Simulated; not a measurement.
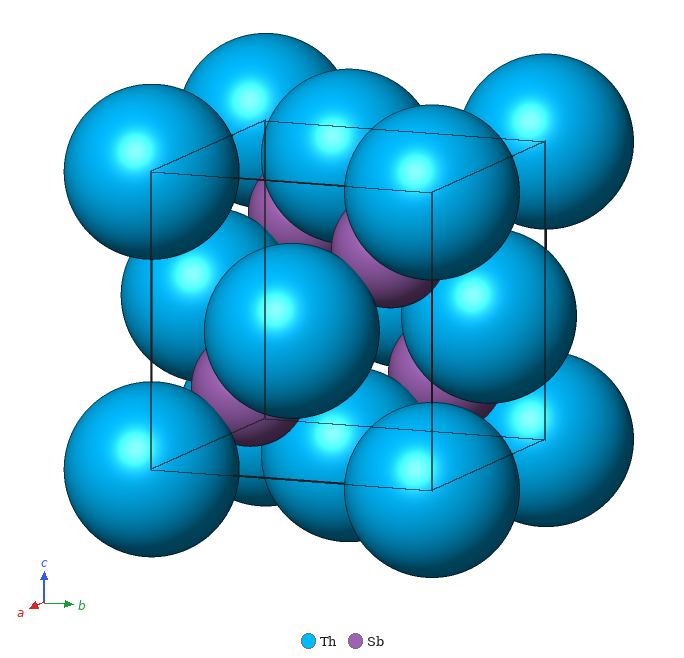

A space-filling rendering, viewed slightly off an axis. Atoms at the boundary of the conventional unit cell (the box) are drawn once for each face, edge or corner they touch.

ThSb, zinc blende (sphalerite type), space group F-43m (No. 216), a = 7.083 Å, b = 7.083 Å, c = 7.083 Å, α = 90.00°, β = 90.00°, γ = 90.00°. The cell started as a structure type filled with these elements by a generator (whether the compound takes this form wasn't checked). Earlier steps of the study may have refined or changed the cell and positions. A calculation with the program used it as input.

This one geometry was computed with an electronic-structure code (DFT, plane waves, PAW) at five levels of theory: LDA, PBE, PBE with spin-orbit coupling, PBEsol and r2SCAN.

### Which level gives the highest pressure at this volume, and what does that say about its equilibrium volume?

Highest: PBE (0.0 GPa), PBE with spin-orbit coupling (0.0 GPa) and r2SCAN (-0.2 GPa), which points to the largest equilibrium volume. Lowest, with the smallest volume: LDA (-2.7 GPa). Levels within 0.5 GPa of each other can't be told apart.

### How does the band gap change with the level of theory?

All levels give a metal.

### Collect the results in a table.

| level | cutoff (eV) | k-mesh of the run's cell | gap (eV) | pressure (GPa) |
| --- | --- | --- | --- | --- |
| LDA | 420 | 8×8×8 | metal | -2.7 |
| PBE | 420 | 8×8×8 | metal | 0.0 |
| PBE with spin-orbit coupling | 420 | 8×8×8 | metal | 0.0 |
| PBEsol | 420 | 8×8×8 | metal | -1.8 |
| r2SCAN | 500 | 8×8×8 | metal | -0.2 |

Gaps are taken on the k-mesh, the band path or extra points of each run.

Wall-clock times with 2 atoms in the input: PBE single point, 3 s; LDA single point, 3.8 s; PBEsol single point, 3.9 s; r2SCAN single point, 8.6 s; PBE single point with spin-orbit coupling, 21 s. They ran on 2 threads of Arm Neoverse V1. Launch command: `dft run input.yaml --threads 2 --pin off --max-ram 3072MiB --backend cpu --events-out ev --progress --plain --runs-dir out`. This isn't a like-for-like benchmark. The hosts were shared with other jobs. The program was a development build.
